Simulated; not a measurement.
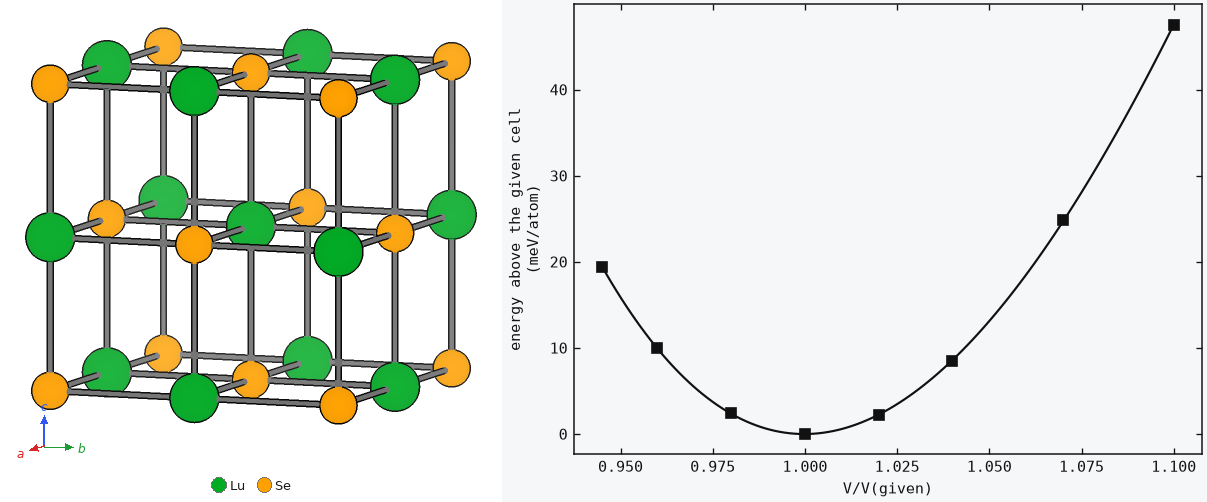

The plot gives the computed energy above the given cell against V/V(given) for LuSe, space group Fm-3m (No. 225) (cell built by us, not taken from a database). The conventional cell is drawn beside the plot.

Structure:
```
CELL_PARAMETERS angstrom
0.00000 2.81920 2.81920
2.81920 0.00000 2.81920
2.81920 2.81920 0.00000
ATOMIC_POSITIONS crystal
Lu 0.50000 0.50000 0.50000
Se 0.00000 0.00000 0.00000
```

Method: plane-wave density functional theory, PAW datasets, Gaussian smearing 0.05 eV: equation of state, the given cell scaled in volume with shape and atoms relaxed at each volume; third-order Birch-Murnaghan fit. Level: PBE, no spin polarisation.

- PAW set: soft_2
- wave cutoff: 420 eV
- k mesh: 10×10×10

V(given) is 22.41 Å³/atom.

This calculation gives: equilibrium volume 22.40 Å³/atom and bulk modulus 82.4 GPa.

Now the level changes from PBE to r2SCAN, each curve being scaled from that level's own relaxed cell. The second calculation uses wave cutoff 500.0 eV. What happens?

The equilibrium volume falls from 22.40 to 22.02 Å³/atom (−1.7 %) and the bulk modulus rises from 82.4 to 91.8 GPa (+11 %).

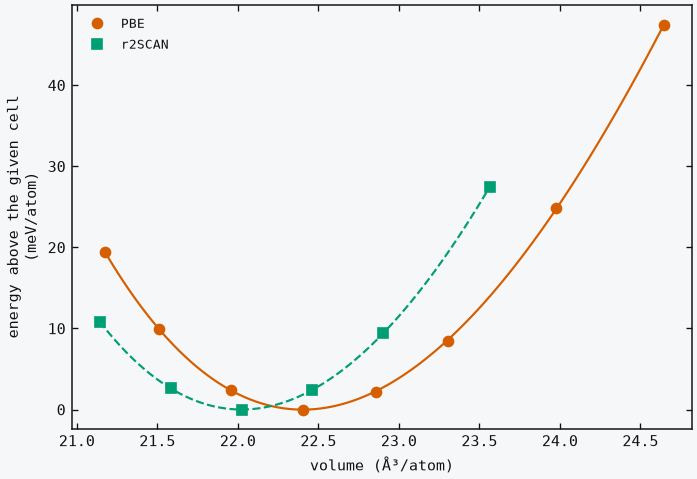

The two results together.

V0 and the bulk modulus come from third-order Birch–Murnaghan fits.

Wall times with 2 atoms in the input, where recorded: PBE single point (8 runs), 3 to 22 s each on 2 threads of Arm Neoverse N1; r2SCAN single point (6 runs), 3.2 to 16 s each on 2 threads of AMD EPYC 7R43 (Zen 3). The times give a sense of scale, and aren't a controlled comparison. The hosts were shared, and the program was a development build.
